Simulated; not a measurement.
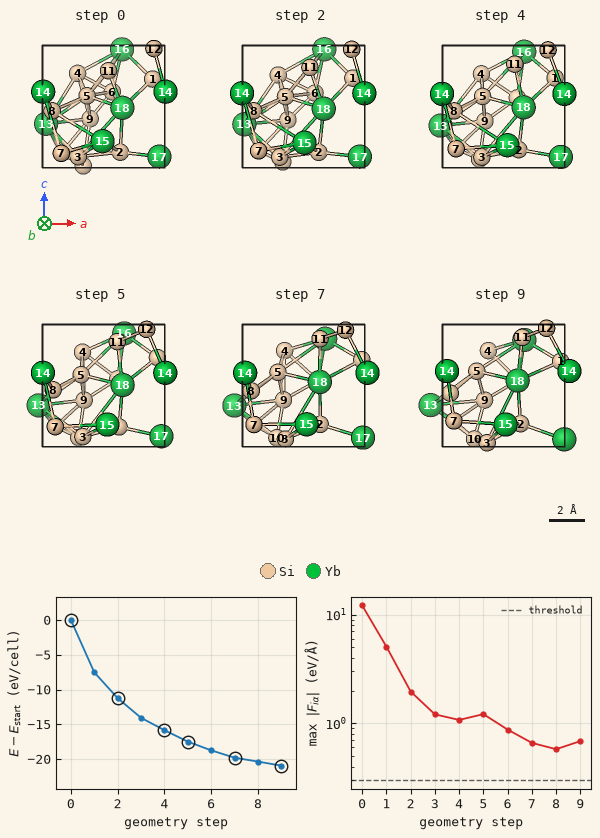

Frames of a relaxation of an amorphous cell of composition YbSi$_{2}$ (coarse preliminary run), marked on the history of the run. Style: ball-and-stick. Shown: the cell of the calculation, along the b axis.

Computed with DFT PBE, scalar-relativistic, plane waves, PAW.

The input:
```yaml
crystal:
  lattice:
    - [7.1192729622, 0.0, 0.0]
    - [0.0, 7.1192729622, 0.0]
    - [0.0, 0.0, 7.1192729622]
  atoms:
    - { symbol: Si, position: [0.9005250532, 0.6106602701, 0.7256674529] }
    - { symbol: Si, position: [0.6364074455, 0.5215632497, 0.1274359108] }
    - { symbol: Si, position: [0.2922909526, 0.430334088, 0.0910759297] }
    - { symbol: Si, position: [0.2866158865, 0.8936025976, 0.7717982526] }
    - { symbol: Si, position: [0.3645352329, 0.6334054359, 0.5884416214] }
    - { symbol: Si, position: [0.5707882103, 0.90197333, 0.6214386171] }
    - { symbol: Si, position: [0.1539077108, 0.995033094, 0.1183593398] }
    - { symbol: Si, position: [0.0805236068, 0.3997263316, 0.4653581364] }
    - { symbol: Si, position: [0.3898278151, 0.942371923, 0.4015138576] }
    - { symbol: Si, position: [0.3333973832, 0.8514785262, 0.0156579042] }
    - { symbol: Si, position: [0.5396186402, 0.4269017614, 0.7933925972] }
    - { symbol: Si, position: [0.9109049096, 0.1099290889, 0.9747743402] }
    - { symbol: Yb, position: [0.0298031918, 0.7023421075, 0.3599660369] }
    - { symbol: Yb, position: [0.0055290187, 0.0789678728, 0.6223157487] }
    - { symbol: Yb, position: [0.4907356277, 0.2078574448, 0.2175907936] }
    - { symbol: Yb, position: [0.6503174147, 0.8734604358, 0.9679503606] }
    - { symbol: Yb, position: [0.9552309925, 0.4149752077, 0.0914190053] }
    - { symbol: Yb, position: [0.6527065838, 0.4306624273, 0.490443038] }
basis:
  ecutwfc: 420
kpoints:
  mp_grid: { grid: [1, 1, 1] }
hamiltonian:
  xc: pbe
scf:
  occupations: { method: gaussian, width: 0.1 }
  convergence: { dr2_threshold: 0.0001 }
output:
  forces: true
  stress: false
  eigenvalues: true
relax:
  adjacent_minimum: "off"
  f_tol: 0.3
  max_steps: 10
```

Launched with:
```bash
dft run input.yaml --threads 8 --pin off --max-ram 14336MiB --backend cpu --events-out ev --progress --plain --runs-dir out
```

What happens along the run?

Answer. The relaxation stopped without meeting its thresholds, so the last structure isn't shown to be converged. It used up its limit of 10 steps. After 9 geometry steps the energy has fallen by 20.948 eV per cell of the calculation. The largest force component goes from 12 to 0.69 eV/Å. The largest move is that of Si11, 1.19 Å along [3 −2 3]. By element the largest moves are Si 1.19 Å, Yb 1.07 Å. The cell stays as it was. Among the contacts that change: Si5–Si11 2.417 → 3.852 Å, Si11–Si12 3.708 → 2.405 Å, Yb16–Yb18 4.636 → 3.385 Å, Si3–Yb13 3.303 → 4.539 Å. New bonds form: Si6–Yb13 (4.02 → 2.98 Å), Si6–Yb18 (3.92 → 2.99 Å). Bond angles that change, for instance: Si6–Si9–Si7 179.6° → 114.7°, Si3–Si11–Yb18 160.7° → 105.0°, Si9–Si6–Yb16 153.4° → 101.5°. Cost: 9.3 s on 8 threads of Arm Neoverse V1 (shared host), peak memory 0.4 GiB. From step 0 to 2: Si10 moves most (0.38 Å), energy −11.239 eV per cell of the calculation. From step 2 to 4: Si atoms move most (0.38 Å), energy −4.607 eV per cell of the calculation. From step 4 to 5: Si and Yb atoms move most (0.20 Å), energy −1.646 eV per cell of the calculation. From step 5 to 7: Yb16 moves most (0.39 Å), energy −2.314 eV per cell of the calculation. From step 7 to 9: Si4 moves most (0.38 Å), energy −1.142 eV per cell of the calculation.

```csv
step,"E − E(0), meV/atom","largest force component, eV/Å"
0,0.00,12.1330
1,-417.94,5.0719
2,-624.39,1.9605
3,-781.47,1.2103
4,-880.34,1.0755
5,-971.76,1.2157
6,-1041.45,0.8768
7,-1100.33,0.6616
8,-1131.16,0.5788
9,-1163.78,0.6864
```

Limits of the set-up: the periodic images lie only 7.1 Å apart, so the values are limited by the cell's size; 4f states are treated without a Hubbard U.
